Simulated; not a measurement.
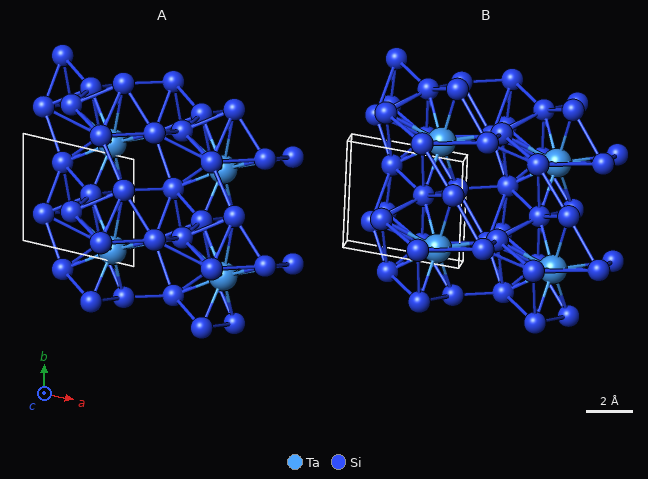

Two geometries of crystalline TaSi₆ (a generated structure, set up in P1) (coarse preliminary run), drawn at one scale. One is the start of a relaxation, the other its converged end. A ball-and-stick model of the cell of the calculation, repeated 2 × 2 × 1 with one cell outlined, seen along the c axis.

All numbers below come from DFT PBE, scalar-relativistic, plane waves, PAW. Settings: plane-wave cutoff 420 eV; k-point mesh 4 × 4 × 4; occupations gaussian; smearing width 0.1 eV; no spin polarisation; cell and atoms relaxed; force threshold 0.04 eV/Å; at most 70 steps.

Which of the two is the end point?

Structure B is the relaxed one. The atom that moves furthest relative to the cell is a Si atom (0.63 Å along [−2 −1 −2]). By element the largest moves are Si 0.63 Å, Ta 0.21 Å. The drawn cell changes as follows: a 5.123 → 5.300 Å (+3.5 %), b 5.213 → 5.277 Å (+1.2 %), c 5.290 → 5.073 Å (−4.1 %), α 116.3° → 121.6°, β 104.0° → 105.6°, γ 95.3° → 90.1°; the volume changes by −4.1 %. Some distances before and after: Si–Si 3.262 → 2.451 Å, Si–Si 2.588 → 3.385 Å, Si–Si 3.142 → 2.627 Å, Si–Si 3.284 → 2.821 Å. Bond angles that change, for instance: Ta–Si–Si 144.2° → 110.6°, Ta–Si–Si 122.8° → 153.7°, Si–Si–Si 98.1° → 78.0°. The space group stays P1 (No. 1). The energy falls by 191 meV per atom in 9 accepted moves (11 points after the start). The largest force component goes from 1.3 to 0.016 eV/Å. Pressure: 0.60 GPa at the start and 0.00 GPa at the end. The line search rejected the trial step at point 6 of the run, counted from 0. The SCF was repeated once at an unchanged geometry on a basis and grid sized afresh for the cell, which shifted the energy by 0.2 meV per atom at most.

Time and hardware: the PBE cell relaxation behind this (7 atoms in its input) took 2.2 min of wall time on one thread of Arm Neoverse V2, with a peak memory of 0.38 GiB. Launch command: `dft run input.yaml --threads 1 --pin off --max-ram 2048MiB --backend cpu --events-out ev --progress --plain --runs-dir out`. The host was shared, so the time is rough. The program was a development build.
